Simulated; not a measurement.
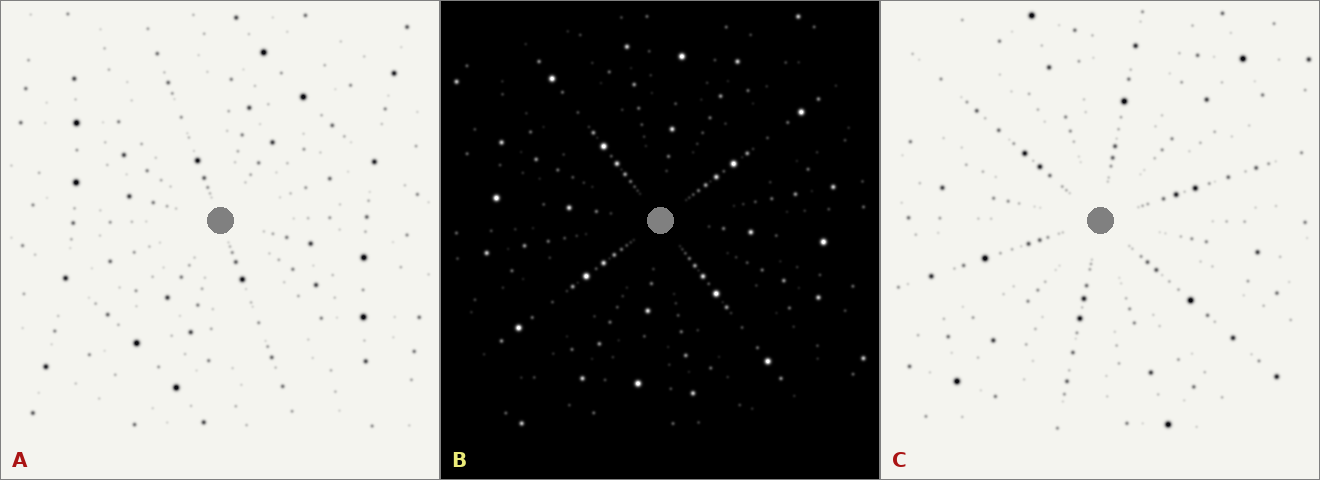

Simulated back-reflection Laue patterns (white X-rays, 0.45 to 2.2 Å, flat plate covering ±45° about the beam, kinematic intensities, seen from the source). Crystal: Zr, space group Fd-3m (No. 227), a = 6.19 Å. Structure: the input geometry of an electronic-structure calculation (not necessarily at equilibrium); the starting structure was generated, so it need not be a known form of this composition.

```cif
data_structure
_symmetry_space_group_name_H-M 'Fd-3m:1'
_symmetry_Int_Tables_number 227
_cell_length_a 6.1908
_cell_length_b 6.1908
_cell_length_c 6.1908
_cell_angle_alpha 90.000
_cell_angle_beta 90.000
_cell_angle_gamma 90.000
_cell_volume 237.27
loop_
_atom_site_label
_atom_site_type_symbol
_atom_site_symmetry_multiplicity
_atom_site_Wyckoff_symbol
_atom_site_fract_x
_atom_site_fract_y
_atom_site_fract_z
_atom_site_occupancy
Zr1 Zr 8 b 0.25000 0.25000 0.75000 1
```

The directions [001], [110], [111] point towards the source, in some order. Which is which?

Answer. A: [110], symmetry 2mm (a twofold axis with two mirror lines). B: [001], symmetry 4mm (a fourfold axis with mirror lines). C: [111], symmetry 3m (a threefold axis with three mirror lines). The Laue class is m-3m.

Timing: the run behind this (2 atoms in its input) needed 13 s (wall time) on one thread of Intel Xeon Platinum 8259CL (Skylake/Cascade Lake). The command was `dft run input.yaml --threads 1 --pin off --max-ram 3584MiB --backend cpu --events-out ev --progress --plain --runs-dir out`. The host was shared with other jobs. The program was a development build.
